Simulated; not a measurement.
# The I–V curve of a HfB2/SiC/HfB2 junction

What current flows through HfB2/SiC/HfB2, and is the curve linear and symmetric? Both electrodes are HfB2 AlB2(0001); the barrier is SiC zinc blende(111) (whole bilayers). In the first transport cell, after relaxation, the nearest pair of electrode and barrier is Hf–C at 2.19 Å, along the normal, at the lower face and Hf–Si at 2.87 Å, along the normal, at the upper one. All share a net of side 3.15 Å, which strains the lower electrode by +0.0 % and the barrier by +1.7 %, against typed lattice constants near PBE's. The first steps treat the bulk electrodes alone.

Calculated with an electronic-structure code; PBE DFT, plane waves, PAW files, in the first sound run; inputs show where later runs differ.

**1. The structure**

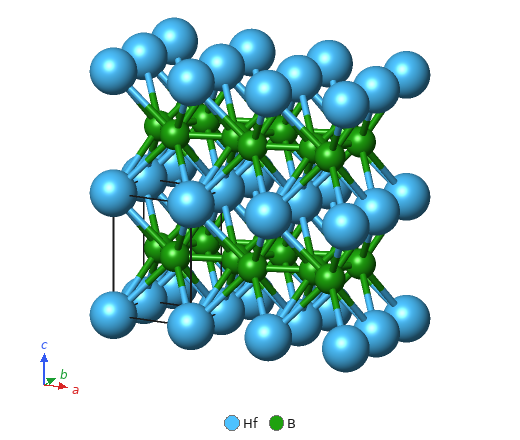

The cell as given, slightly off an axis (hafnium blue, boron green). 3×2×2 cells are drawn. Some periodic images of atoms are drawn too.

**2. Layer spacing of the electrode**

The electrode is held to the junction's net and relaxed along the normal; its spacing is used for the ideal lead layers.

The input, input.yaml:

```yaml
crystal:
  lattice:
    - [3.15, 0.0, 0.0]
    - [-1.575, 2.7279800219, 0.0]
    - [0.0, 0.0, 3.49]
  atoms:
    - { symbol: Hf, position: [0.0, 0.0, 0.0] }
    - { symbol: B, position: [0.3333333333, 0.6666666667, 0.5] }
    - { symbol: B, position: [0.6666666667, 0.3333333333, 0.5] }
kpoints:
  mp_grid: { grid: [12, 12, 9] }
scf:
  occupations: { method: fermi_dirac, width: 0.1 }
  max_iter: 150
hamiltonian:
  xc: pbe
relax:
  f_tol: 0.01
  max_steps: 40
  cell: { fix: [a, b, angles] }
```

Launch:

```bash
dft run input.yaml --threads 8 --pin off --max-ram 16384MiB --backend cpu --events-out ev --progress --plain --runs-dir out
```

Numbers of over 12 decimals in the logs are rounded to 6 here.

What it wrote:

```text
Engine: dft, aarch64-unknown-linux-gnu
Pseudopotentials: kind: paw
Pseudopotential: Hf, paw, valence charge 26, recommended cutoff 420 eV (normal), Hf.paw
Pseudopotential: B, paw, valence charge 3, recommended cutoff 420 eV (normal), B.paw
Functional definition: PBE
  parameter kappa = 0.804
  parameter beta = 0.066725
  exchange = pbe_x(kappa = kappa, mu = beta*pi^2/3)
  correlation = pbe_c(beta = beta)
Crystal: 3 atoms, lattice volume = 29.990 Å³
Basis set: ecut = 420 eV, 563 PW (Γ), exchange–correlation on 48×48×48 points (8 copies of the dense FFT grid, shifted against one another)
Bands: 20, of which v1, the nominal top of the filled ones, is band 16 counted from 1 (15 counted from 0)
Symmetry: 24 space group operations
Space group: P6/mmm (ITA 191), of the structure as read, at distance tolerance 3.1e-5 Å
k-points: 95 of 1296
Non-local potential: Hf, projectors of the file, l = 0: 3, l = 1: 2, l = 2: 2, l = 3: 3
Non-local potential: B, projectors of the file, l = 0: 2, l = 1: 2, l = 2: 1
PAW form: soft (Blöchl's): semilocal exchange-correlation on the pseudo side does not see the compensation charge
PAW one-centre angular grid: Hf, 590 points (default); XC on 64 Gauss nodes
PAW one-centre angular grid: B, 110 points (default); XC on 64 Gauss nodes
Initial density: superposition of atomic densities (neutral atoms: chi_scale 0, normalization atom), corrected by the library's trained network
Initial wavefunctions: pseudopotential atomic-orbital guess
Functional: x = pbe(κ = 0.804, μ = 0.219515), c = pbe(β = 0.066725)
SCF iter   1: F=—  HF=-16036.221709 eV  |F-HF|=—  |Δ(HF+E_count)|=         —  Δρ=1.76e-3  dr2=1.39e-3  ethr=1.77e-3  ⟨swp⟩=4.0  Hψ=7370  notcnv=0
preconditioner: auto → none  [metal: Δε(μ)=0.162 eV  Ē_g=17.427 eV  σ=0.100 eV  W_gap=0.38  n_scr=8 (ndim 8)  ℏωp=37.1 eV  f_vac=0.000  D(μ)=0.22/eV (n_scr^D=0)  sad-step TF]
SCF iter   2: F=—  HF=-16036.221406 eV  |F-HF|=—  |Δ(HF+E_count)|=   3.03e-4  Δρ=1.02e-3  dr2=5.61e-4  ethr=4.34e-6  ⟨swp⟩=2.0  Hψ=3290  notcnv=0
SCF iter   3: F=—  HF=-16036.221294 eV  |F-HF|=—  |Δ(HF+E_count)|=   1.11e-4  Δρ=5.23e-4  dr2=1.31e-4  ethr=1.75e-6  ⟨swp⟩=2.0  Hψ=3039  notcnv=0
SCF iter   4: F=—  HF=-16036.221222 eV  |F-HF|=—  |Δ(HF+E_count)|=   7.19e-5  Δρ=6.53e-5  dr2=1.52e-6  ethr=4.10e-7  ⟨swp⟩=2.0  Hψ=3424  notcnv=0
SCF iter   5: F=—  HF=-16036.221241 eV  |F-HF|=—  |Δ(HF+E_count)|=   1.84e-5  Δρ=1.65e-5  dr2=5.39e-8  ethr=4.76e-9  ⟨swp⟩=2.0  Hψ=3074  notcnv=0
SCF iter   6: F=-16036.221241 eV  HF=-16036.221241 eV  |F-HF|=3.99e-9  |Δ(HF+E_count)|=   6.07e-9  Δρ=4.03e-6  dr2=5.33e-9  ethr=1.69e-10  ⟨swp⟩=2.7  Hψ=7261  notcnv=0
SCF 1 converged in 6 iterations: F = -16036.221241 eV  dr2 = 5.33e-9
  greatest PAW one-centre occupation: 0.998 electrons in one spin orbital (limit 2), on the Hf atom at site 0 (counted from 0), in its partial waves of l = 0
relax step   1: F+E_penalty+E_count = -16036.22124090 eV  Δ(F+E_penalty+E_count) = +0.000e0 eV  max|allowed force component| = 8.018e-17 eV/Å  Δτ_max = 0.0000 Å  P = -0.962 GPa  Ω = 29.990 Å³  fix = [a, b, alpha, beta, gamma]  reactions: a -1.139, b -1.139 GPa  (6 SCF iters, dr2 threshold 1.00e-7 eV, accepted)
Crystal: 3 atoms, lattice volume = 29.918 Å³
Initial density: handed on by an earlier stage of this run
Initial wavefunctions: those handed on with the density
iter 1 solved again at ethr=7.42e-8 eV; its pass at ethr=3.10e-3 eV (dr2=2.37e-5 eV) is discarded
SCF iter   1: F=—  HF=-16036.221343 eV  |F-HF|=—  |Δ(HF+E_count)|=         —  Δρ=2.69e-4  dr2=2.70e-5  ethr=7.42e-8  ⟨swp⟩=2.2  Hψ=10235  notcnv=0
preconditioner: auto → none  [metal: Δε(μ)=0.164 eV  Ē_g=17.439 eV  σ=0.100 eV  W_gap=0.38  n_scr=8 (ndim 8)  ℏωp=37.2 eV  f_vac=0.000  D(μ)=0.22/eV (n_scr^D=0)]
SCF iter   2: F=—  HF=-16036.221354 eV  |F-HF|=—  |Δ(HF+E_count)|=   1.12e-5  Δρ=1.16e-4  dr2=4.49e-6  ethr=7.42e-8  ⟨swp⟩=2.0  Hψ=3391  notcnv=0
SCF iter   3: F=—  HF=-16036.221352 eV  |F-HF|=—  |Δ(HF+E_count)|=   1.24e-6  Δρ=5.71e-5  dr2=4.44e-7  ethr=1.40e-8  ⟨swp⟩=2.0  Hψ=3050  notcnv=0
SCF iter   4: F=-16036.221352 eV  HF=-16036.221352 eV  |F-HF|=2.66e-8  |Δ(HF+E_count)|=   1.42e-8  Δρ=2.00e-5  dr2=6.04e-8  ethr=9.37e-10  ⟨swp⟩=4.2  Hψ=6917  notcnv=0
SCF 2 converged in 4 iterations: F = -16036.221352 eV  dr2 = 6.04e-8
relax step   2: F+E_penalty+E_count = -16036.22135243 eV  Δ(F+E_penalty+E_count) = -1.115e-4 eV  max|allowed force component| = 3.608e-16 eV/Å  Δτ_max = 0.0000 Å  P = -0.414 GPa  Ω = 29.918 Å³  energy of the carried Pulay correction = +8.008e-5 eV  fix = [a, b, alpha, beta, gamma]  reactions: a -0.855, b -0.855 GPa  (4 SCF iters, dr2 threshold 3.00e-7 eV, accepted)
Crystal: 3 atoms, lattice volume = 29.949 Å³
iter 1 solved again at ethr=1.18e-8 eV; its pass at ethr=3.10e-3 eV (dr2=3.78e-6 eV) is discarded
SCF iter   1: F=—  HF=-16036.221347 eV  |F-HF|=—  |Δ(HF+E_count)|=         —  Δρ=1.04e-4  dr2=4.42e-6  ethr=1.18e-8  ⟨swp⟩=2.3  Hψ=10281  notcnv=0
preconditioner: auto → none  [metal: Δε(μ)=0.161 eV  Ē_g=17.440 eV  σ=0.100 eV  W_gap=0.38  n_scr=8 (ndim 8)  ℏωp=37.2 eV  f_vac=0.000  D(μ)=0.22/eV (n_scr^D=0)]
SCF iter   2: F=—  HF=-16036.221364 eV  |F-HF|=—  |Δ(HF+E_count)|=   1.68e-5  Δρ=4.45e-5  dr2=7.76e-7  ethr=1.18e-8  ⟨swp⟩=2.0  Hψ=3426  notcnv=0
SCF iter   3: F=-16036.221363 eV  HF=-16036.221363 eV  |F-HF|=3.08e-8  |Δ(HF+E_count)|=   2.58e-7  Δρ=2.12e-5  dr2=6.51e-8  ethr=9.37e-10  ⟨swp⟩=4.3  Hψ=6901  notcnv=0
SCF 3 converged in 3 iterations: F = -16036.221363 eV  dr2 = 6.51e-8
relax step   3: F+E_penalty+E_count = -16036.22136332 eV  Δ(F+E_penalty+E_count) = -1.088e-5 eV  max|allowed force component| = 3.701e-16 eV/Å  Δτ_max = 0.0000 Å  P = -0.653 GPa  Ω = 29.949 Å³  energy of the carried Pulay correction = +4.516e-5 eV  fix = [a, b, alpha, beta, gamma]  reactions: a -0.979, b -0.979 GPa  (3 SCF iters, dr2 threshold 3.00e-7 eV, accepted)
Initial wavefunctions: pseudopotential atomic-orbital guess (no wavefunctions were taken with the density)
iter 1 solved again at ethr=5.59e-9 eV; its pass at ethr=3.10e-3 eV (dr2=1.79e-6 eV) is discarded
SCF iter   1: F=—  HF=-16036.221296 eV  |F-HF|=—  |Δ(HF+E_count)|=         —  Δρ=2.13e-5  dr2=6.59e-8  ethr=5.59e-9  ⟨swp⟩=3.8  Hψ=13519  notcnv=0
preconditioner: auto → none  [metal: Δε(μ)=0.161 eV  Ē_g=17.439 eV  σ=0.100 eV  W_gap=0.38  n_scr=8 (ndim 8)  ℏωp=37.2 eV  f_vac=0.000  D(μ)=0.22/eV (n_scr^D=0)]
SCF iter   2: F=—  HF=-16036.221314 eV  |F-HF|=—  |Δ(HF+E_count)|=   1.81e-5  Δρ=1.00e-5  dr2=1.81e-8  ethr=2.06e-10  ⟨swp⟩=2.0  Hψ=3422  notcnv=0
SCF iter   3: F=—  HF=-16036.221314 eV  |F-HF|=—  |Δ(HF+E_count)|=  9.30e-10  Δρ=4.48e-6  dr2=3.75e-9  ethr=5.65e-11  ⟨swp⟩=2.0  Hψ=3214  notcnv=0
SCF iter   4: F=—  HF=-16036.221314 eV  |F-HF|=—  |Δ(HF+E_count)|=  6.91e-10  Δρ=7.26e-7  dr2=6.46e-11  ethr=1.17e-11  ⟨swp⟩=2.0  Hψ=3422  notcnv=0
SCF iter   5: F=-16036.221314 eV  HF=-16036.221314 eV  |F-HF|=1.82e-11  |Δ(HF+E_count)|=  2.55e-11  Δρ=2.39e-7  dr2=1.70e-11  ethr=1.00e-12  ⟨swp⟩=5.6  Hψ=8849  notcnv=0
SCF 4 converged in 5 iterations: F = -16036.221314 eV  dr2 = 1.70e-11
relax step   4: F+E_penalty+E_count = -16036.22131426 eV  Δ(F+E_penalty+E_count) = +4.906e-5 eV  max|allowed force component| = 3.701e-16 eV/Å  Δτ_max = 0.0000 Å  P = -0.655 GPa  Ω = 29.949 Å³  fix = [a, b, alpha, beta, gamma]  reactions: a -0.980, b -0.980 GPa  stress off target by 4.36e-3 GPa on what of the cell is left free  SCF on the basis re-selected at this cell (its energy is not comparable with the rows above)  (5 SCF iters)
basis re-selected at this cell: Δ(F+E_penalty+E_count) = +4.906e-5 eV, ΔP = -0.002 GPa vs the last step (what re-selecting the basis moved, of the pressure what is left beyond the Pulay correction that the steps carried, after the strain that the cell walked since its last selection, with what the two solves' SCF thresholds leave and, on support functions, any second-order correction that the steps lacked; it is no m [...]
SCF converged after 5 iterations
Free energy (F): -16036.221314 eV
Harris-Foulkes:  -16036.221314 eV  (|F-HF|=1.82e-11)
Internal energy: -16036.213710 eV  (E = F + TS)
E sigma→0 (E₀):  -16036.217512 eV
Entropy (-TS):   -0.007604 eV (-2.535 meV/atom)
Fermi energy:    20.422213 eV
--- Per-component energies (eV) ---
  E_band       = 122.994205
  E_kinetic    = 525.165461
  E_local      = -5295.998199  (includes V_loc(G=0)·N_el)
  E_nonlocal   = -1221.922815
  E_hartree    = 2522.548950
  E_xc         = -366.763995
  E_vxc        = -345.976589  (∫ρ·V_xc dr)
  E_paw        = -7085.296741  (= ΣΔE_a)
  E_vpaw       = 1416.628502  (= ΣTr[D̂ρ^β])
  E_aug_tail   = -0.000007  (compensation charges beyond the density's cutoff)
  E_ewald      = -5113.946364
  E_smearing   = -0.007604  (= −TS)
  E_closure    = -0.000000  (closes the sum)
  Σ components = -16036.221314   (vs F -16036.221314, Δ=0.00e0)
--- Forces (eV/Å), atoms counted from 1 ---
  atom   1  Hf     0.00000000    -0.00000000     0.00000000
  atom   2  B     -0.00000000     0.00000000     0.00000000
  atom   3  B      0.00000000    -0.00000000    -0.00000000
  max |Σ_I F_I| component: 3.70e-17 eV/Å
--- Stress (GPa, compression-positive) ---
       -0.980466      -0.000000      -0.000000
       -0.000000      -0.980466      -0.000000
       -0.000000      -0.000000      -0.004362
  P = ⅓ Tr σ = -0.6551 GPa (-6.551 kbar)
--- Relaxed structure (3 steps of the walk, 3 accepted, 1 SCFs on fresh bases) ---
  F+E_penalty+E_count = -16036.22131426 eV   max|allowed force component| = 3.701e-16 eV/Å   (the final SCF, on the basis selected at the relaxed cell)
  cell:  # Å, volume = 29.9495 Å³
    - [3.150000, 0, 0]
    - [-1.575000, 2.727980, 0]
    - [0, 0, 3.485281]
  atoms:
    - { symbol: Hf, position: [0, 0, 0] }
    - { symbol: B, position: [0.333333, 0.666667, 0.5] }
    - { symbol: B, position: [0.666667, 0.333333, 0.5] }
```

Run time: 3 s. Hardware: 8 threads of Arm Neoverse N1, shared host; peak memory 0.4 GiB; 17 s of CPU time.

Step by step:

| step | energy less that of the first step (eV) | largest force component (eV/Å) | pressure (GPa) | volume (Å³) |
| --- | --- | --- | --- | --- |
| 1 | 0.0000 | 0.0000 | -0.96 | 29.99 |
| 2 | -0.0001 | 0.0000 | -0.41 | 29.92 |
| 3 | -0.0001 | 0.0000 | -0.65 | 29.95 |
| 4* | -0.0001 | 0.0000 | -0.66 | 29.95 |

Relaxation steps marked * repeat the geometry before them on a plane-wave basis chosen anew for their cell, so energy and pressure can jump there.

Forces are held to the 24 operations that the run works with; a distortion that breaks them can't arise in this run.

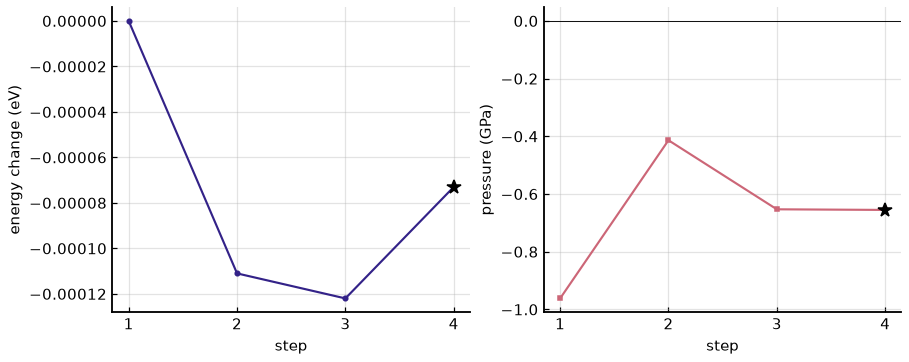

Energy and pressure along the relaxation. Stars mark steps on a basis chosen anew.

| conventional cell, symmetrised | before | after | change |
| --- | --- | --- | --- |
| a (Å) | 3.150 | 3.150 | -0.0 % |
| b (Å) | 3.150 | 3.150 | -0.0 % |
| c (Å) | 3.490 | 3.485 | -0.1 % |
| volume (Å³/atom) | 10.00 | 9.98 | -0.1 % |

The relaxed structure:

```
Hf B
1.0
     3.15000    0.00000    0.00000
    -1.57500    2.72798    0.00000
     0.00000    0.00000    3.48528
Hf B
1 2
Direct
  0.00000 0.00000 0.00000
  0.33333 0.66667 0.50000
  0.66667 0.33333 0.50000
```

This step gave:

* free energy: -16036.2213 eV
* Fermi energy: 20.42 eV
* pressure: -0.6551 GPa

(Part 1 of 5 ends here.)

[Logs are printed without paths, hosts, clocks, repeated set-up lines and the standing remarks that a program may print on its own settings, such as how far it seeks lower states.]

[Hosts, paths, dates, database ids (printed as entryN), source tags and the programs' standing remarks are cut or masked in the printed files.]
